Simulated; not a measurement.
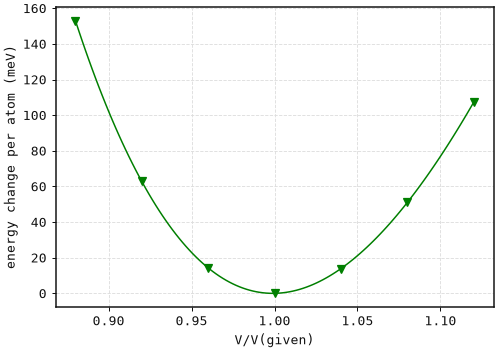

The plot gives the computed energy change per atom against V/V(given) for W, space group Fd-3m (No. 227).

Starting cell:
```
W
1.0
     0.00000    2.95740    2.95740
     2.95740    0.00000    2.95740
     2.95740    2.95740    0.00000
W
2
Cartesian
  0.7394 0.7394 0.7394
  5.1755 5.1755 5.1755
```

Computed with an electronic-structure code: plane-wave DFT, scalar-relativistic PAW made under PBE with cores redone for the functional, no dispersion; the given relaxed cell is scaled uniformly, energy at zero smearing counts from the unscaled cell, pressure at the given Fermi-Dirac smearing is positive in compression. Level: BLYP, no spin polarisation.

- wave cutoff: 420 eV
- smearing width: 0.1 eV
- k mesh: 10×10×10

V(given) is 25.87 Å³/atom.

From this curve and the settings, what does the calculation give for the pressure at the same points?

The pressure falls from 17.84 GPa at V/V(given) 0.88 to −9.89 GPa at 1.12, and changes sign near 1.00.

```
V/V(given)  pressure (GPa)
      0.88           17.84
      0.92           10.69
      0.96            4.83
      1.00            0.01
      1.04           -3.96
      1.08           -7.22
      1.12           -9.89
```

Cost: 7 timed runs behind this (BLYP equation of state; inputs of 2 atoms) needed 1.8 to 2.8 s of wall time each (median 2.1 s), on 2 threads of Arm Neoverse N1. The hosts were shared, and the program was a development build.
